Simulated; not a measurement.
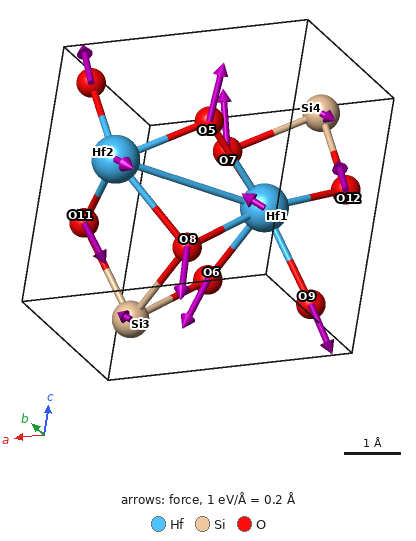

Starting geometry of a crystal of HfSiO4 (built on the monoclinic host type) with the computed forces as purple arrows. The picture is a ball-and-stick view of the cell of the calculation, seen from a free direction.

Method: DFT, PBE, plane waves, PAW. Set-up: plane-wave cutoff 420 eV; k-point mesh 6 × 6 × 6; occupations fermi dirac; smearing width 0.02 eV; no spin polarisation; cell and atoms relaxed; force threshold 0.005 eV/Å.

> Is this structure relaxed? If not, where do the atoms go?

It isn't relaxed: the largest force vector, on O atoms, is 5.69 eV/Å. The final displacements follow the starting forces only in part (cosine between the two patterns 0.38). Over 18 accepted moves (21 points after the start) the energy falls by 669 meV per atom. Largest force component: 5.5 eV/Å at the start, 0.00088 eV/Å at the end. The pressure goes from 59.86 to 0.00 GPa. The SCF was repeated 3 times at an unchanged geometry on a basis and grid sized afresh for the cell, which shifted the energy by 20.1 meV per atom at most. The largest moves relative to the cell, 0.53 Å, are those of Si atoms. Largest moves by element: Si 0.53 Å, O 0.44 Å, Hf 0.15 Å. Cell: a 4.650 → 5.075 Å (+9.1 %), b 4.701 → 4.815 Å (+2.4 %), c 4.816 → 5.040 Å (+4.7 %), β 99.6° → 97.7°. Volume +17.6 %. Some distances before and after: O–Si 1.965 → 2.896 Å, O–Si 2.042 → 2.933 Å, Hf–O 1.941 → 2.249 Å, Hf–O 1.866 → 2.128 Å. Bonds break: O–Si (1.96 → 2.90 Å), O–Si (2.04 → 2.93 Å). Bond angles that change, for instance: Hf–O–Si 103.7° → 130.6°, Hf–O–Si 108.4° → 134.9°, O–Si–O 116.3° → 95.2°. The space group stays P2_1 (No. 4).

Time and hardware: the PBE relaxation behind this (12 atoms in its input) took 60 s of wall time on one NVIDIA H100 GPU, with 2 threads of AMD EPYC 7R13 (Zen 3). The machine was shared, and the program was a development build.
